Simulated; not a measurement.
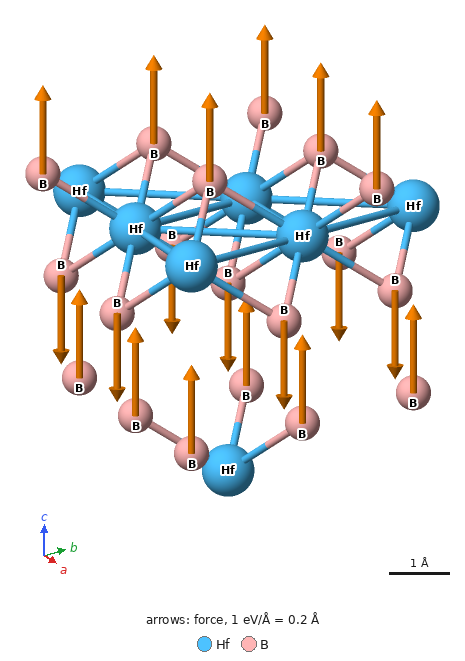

Starting geometry of solid HfB2 (built on the cadmium chloride_166 type) (coarse preliminary run) with the computed forces as orange arrows. The picture is a ball-and-stick view of the atoms within 4.2 Å of the atom that moves most (axes of the conventional cell (3 times the calculation's cell)), seen slightly off an axis. Lengths and directions refer to the drawn axes.

Case: cadmium chloride type (R-3m, No. 166).

Theory: DFT PBE, scalar-relativistic, plane waves, PAW.

Input
```yaml
crystal:
  lattice:
    - [1.4223411446, 0.8211890427, 4.2958341099]
    - [-1.4223411446, 0.8211890427, 4.2958341099]
    - [0.0, -1.6423780854, 4.2958341099]
  atoms:
    - { symbol: Hf, position: [0.0, 0.0, 0.0] }
    - { symbol: B, position: [0.75, 0.75, 0.75] }
    - { symbol: B, position: [0.25, 0.25, 0.25] }
basis:
  ecutwfc: 420
kpoints:
  mp_grid: { grid: [9, 9, 9] }
hamiltonian:
  xc: pbe
scf:
  occupations: { method: gaussian, width: 0.1 }
  lower_state_search: "off"
output:
  forces: true
  stress: true
  eigenvalues: true
relax:
  adjacent_minimum: "off"
  f_tol: 0.04
  max_steps: 70
  cell: { stress_tol: 0.4 }
```

Launched with:
```bash
dft run input.yaml --threads 1 --pin off --max-ram 2560MiB --backend cpu --events-out ev --progress --plain --runs-dir out
```

Q: What follows when this structure is relaxed?

A: It isn't relaxed: the largest force vector, on B atoms, is 7.64 eV/Å. The atoms end up moving mostly along the starting forces (cosine between the two patterns 1.00). The largest moves relative to the cell, 0.76 Å, are those of B2 and B3. B3 goes along −c. Hf stays in place. The drawn cell changes as follows: a = b 2.845 → 3.132 Å (+10.1 %), c 12.888 → 12.443 Å (−3.4 %); the volume changes by +17.0 %. Some distances before and after: Hf1–B2 3.222 → 2.352 Å, B2–B3 2.704 → 1.892 Å, Hf1–B2 (another image) 1.962 → 2.549 Å, Hf1–Hf1 2.845 → 3.132 Å. New near contacts form: B2–B3 (2.70 → 1.89 Å), Hf1–B2 (3.22 → 2.35 Å), Hf1–B3 (3.22 → 2.35 Å). Bond angles that change, for instance: Hf1–B3–Hf1 92.9° → 75.8°. The space group stays R-3m (No. 166). The energy falls by 9.789 eV per cell of the calculation in 8 accepted moves (10 points after the start). The largest force component goes from 7.6 to 0.0026 eV/Å. Pressure: 113.00 GPa at the start and −0.01 GPa at the end. The SCF was repeated twice at an unchanged geometry on a basis and grid sized afresh for the cell, which shifted the energy by 13.9 meV per cell of the calculation at most.

The PBE cell relaxation behind this (3 atoms in its input) took 97 s (wall time) on one thread (processor not recorded). The program was a development build.
